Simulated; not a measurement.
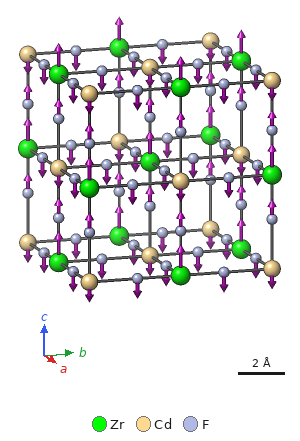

Normal modes of a crystal of ZrCdF$_{6}$ (a generated structure), at the zone centre. The optical levels lie at 18 (×3), 109 (×3), 137 (×3), 216 (×3), 229 (×3), 442 (×2), 474 (×3), 616 cm⁻¹. One mode is drawn. The purple arrows are the displacements of the atoms (eigenvector over the root of the mass), of arbitrary overall length and sign. Style: ball-and-stick. Shown: the conventional cell (4 times the calculation's cell), slightly off an axis. Lengths and directions refer to the drawn axes.

The calculation used DFT PBE, scalar-relativistic, plane waves, PAW. Settings: plane-wave cutoff 420 eV; k-point mesh 6 × 6 × 6; occupations fixed; no spin polarisation.

Frequencies are those without the non-analytic (LO–TO) term.

### Which of these frequencies is the drawn mode's?

The level at 229 cm⁻¹. This is the T₁u mode (triply degenerate; one member of the set is drawn), optical level 5 of 8, counted from below, infrared-active by symmetry. All motion is along c; the kinetic energy is shared as Zr 50 %, F 29 %, Cd 21 %. Its infrared intensity is 0.84 (D/Å)²/amu for the set.

The PBE phonon run behind this needed 6.1 min on 4 threads of Arm Neoverse V1, with a peak memory of 2.2 GiB. Command: `dft run input.yaml --threads 4 --pin off --max-ram 8192MiB --backend cpu --events-out ev --progress --plain --runs-dir out`. The host was shared with other jobs. The program was a development build.
